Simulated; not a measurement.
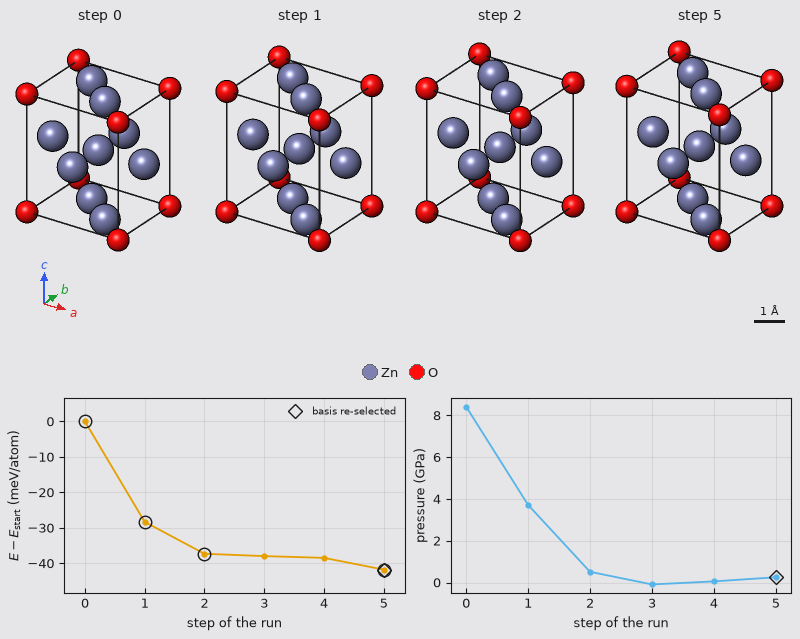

Frames of a relaxation of a crystal of Zn5O (a generated structure, set up in P6/mmm) (coarse preliminary run), marked on the history of the run. Style: ball-and-stick. Shown: the cell of the calculation, slightly off an axis.

Computed with DFT PBE, scalar-relativistic, plane waves, PAW. Set-up: plane-wave cutoff 420 eV; k-point mesh 6 × 6 × 4; occupations gaussian; smearing width 0.1 eV; collinear spin; cell and atoms relaxed; force threshold 0.04 eV/Å; at most 70 steps.

Q: What happens along the run?

A: Over 4 accepted moves (5 points after the start) the energy falls by 41.8 meV per atom. All forces vanish by symmetry, so only the cell relaxes. Pressure: 8.42 GPa at the start and 0.25 GPa at the end. The SCF was repeated once at an unchanged geometry on a basis and grid sized afresh for the cell, which shifted the energy by 3.3 meV per atom at most. The atoms keep their places relative to the cell (all moves are under 0.005 Å). The volume changes by +9.8 %, with a = b 4.922 → 4.994 Å (+1.5 %), c 4.136 → 4.411 Å (+6.7 %). The space group stays P6/mmm (No. 191). Cost: 74 s on 1 thread of Arm Neoverse V2, on a shared host, peak memory 0.43 GiB. Energy changes below include the shifts from bases selected anew. From step 0 to 1: volume +5.1 %, energy −28.3 meV per atom. From step 1 to 2: volume +4.2 %, energy −9.0 meV per atom. From step 2 to 5: volume +0.3 %, energy −4.5 meV per atom.

```csv
step,"E − E(0), meV/atom","pressure, GPa","volume, Å³/atom",note
0,0.00,8.42,14.465,
1,-28.32,3.72,15.208,
2,-37.30,0.51,15.840,
3,-37.96,-0.09,15.956,
4,-38.45,0.05,15.880,
5,-41.77,0.25,15.880,"same geometry, new basis"
```

Limits of the set-up: the k-point mesh may be coarse for a cell with partly filled bands.
